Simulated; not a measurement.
System: Ru, space group Fm-3m (No. 225) (one of a set of cubic test structures, which need not be the stable phase).

Method: equation of state of a cubic crystal from periodic Kohn-Sham density functional theory without spin, third-order Birch-Murnaghan fit to the free energies; pressure corrected for the finite basis (development build). Level: PBE.

| setting | value |
| --- | --- |
| structure type | fcc |
| atoms in cell | 1 |
| space group number | 225 |
| lattice centring | face-centred primitive |
| k mesh | 17×17×17 |
| occupation method | Fermi–Dirac |
| occupation width | 0.06123 eV |
| wave cutoff | 700 eV |
| datasets | hard PAW |
| density tolerance | 1e−09 eV |
| bands | 12 |
| density cutoff ratio | 4 |
| search for lower states | default |

Describe the result: the energy above the lowest point and pressure against volume. The volume takes the values 13.01, 13.29, 13.56, 13.84, 14.12, 14.39, 14.67 Å³/atom.

A third-order Birch–Murnaghan fit gives V0 = 13.84 Å³/atom, B0 = 306 GPa and B′ = 4.9. The energy above the lowest point is 53.3 meV/atom at volume 13.01 Å³/atom and 42.6 meV/atom at 14.67 Å³/atom; the lowest computed point is at volume 13.84 Å³/atom (0.0 meV/atom), in a single well. The pressure falls from 21.9 GPa at volume 13.01 Å³/atom to −15.5 GPa at 14.67 Å³/atom, and changes sign near 13.84 Å³/atom.

```
volume (Å³/atom)  energy above the lowest point (meV/atom)  pressure (GPa)
           13.01                                      53.3            21.9
           13.29                                      22.7            13.7
           13.56                                       5.4             6.4
           13.84                                       0.0            -0.1
           14.12                                       5.2            -5.8
           14.39                                      19.7           -10.9
           14.67                                      42.6           -15.5
```

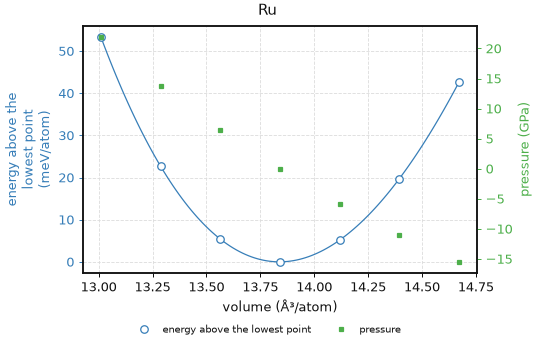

Keep in mind: cubic model structure, not the ambient form; modest k-mesh, values are not fully converged in k.
